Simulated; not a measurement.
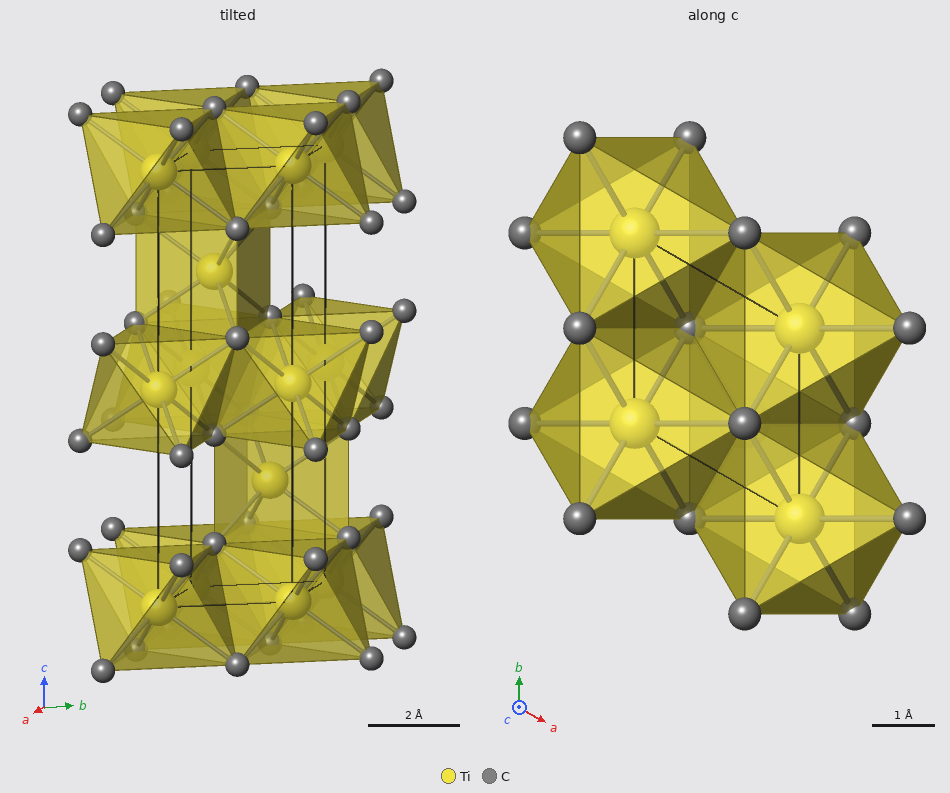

The structure above is drawn in polyhedral style and viewed slightly off an axis and along the c axis. The parallelepiped is the conventional unit cell. Some neighbours outside the box are added.

TiC, space group P6_3/mmc (No. 194), a = 3.101 Å, b = 3.101 Å, c = 9.783 Å, α = 90.00°, β = 90.00°, γ = 120.00°. The model was built from a structure type filled with these elements by a generator (whether the compound takes this form wasn't checked). Earlier steps of the study may have refined or changed the cell and positions. A calculation with the program used it as input.

This one geometry was computed with an electronic-structure code (DFT, plane waves, PAW) at three levels of theory: LDA, PBE and r2SCAN.

> Which level gives the highest pressure at this volume, and what does that say about its equilibrium volume?

Highest: PBE (0.0 GPa), which points to the largest equilibrium volume. Lowest, with the smallest volume: LDA (-12.7 GPa). Levels within 0.5 GPa of each other can't be told apart.

> How does the band gap change with the level of theory?

All levels give a metal.

> Collect the results in a table.

| level | cutoff (eV) | k-mesh of the run's cell | gap (eV) | pressure (GPa) |
| --- | --- | --- | --- | --- |
| LDA | 420 | 12×12×4 | metal | -12.7 |
| PBE | 420 | 12×12×4 | metal | 0.0 |
| r2SCAN | 500 | 12×12×4 | metal | -1.0 |

Gaps are taken on the k-mesh, the band path or extra points of each run.

Wall-clock times with 8 atoms in the input: LDA single point, 2 min; PBE single point, 2.2 min; r2SCAN single point, 2.9 min. They ran on one thread of Intel Xeon Platinum 8259CL (Skylake/Cascade Lake). Launch command: `dft run input.yaml --threads 1 --pin off --max-ram 2048MiB --backend cpu --events-out ev --progress --plain --runs-dir out`. The times give a sense of scale, and aren't a controlled comparison. The hosts were shared with other jobs. The program was a development build.
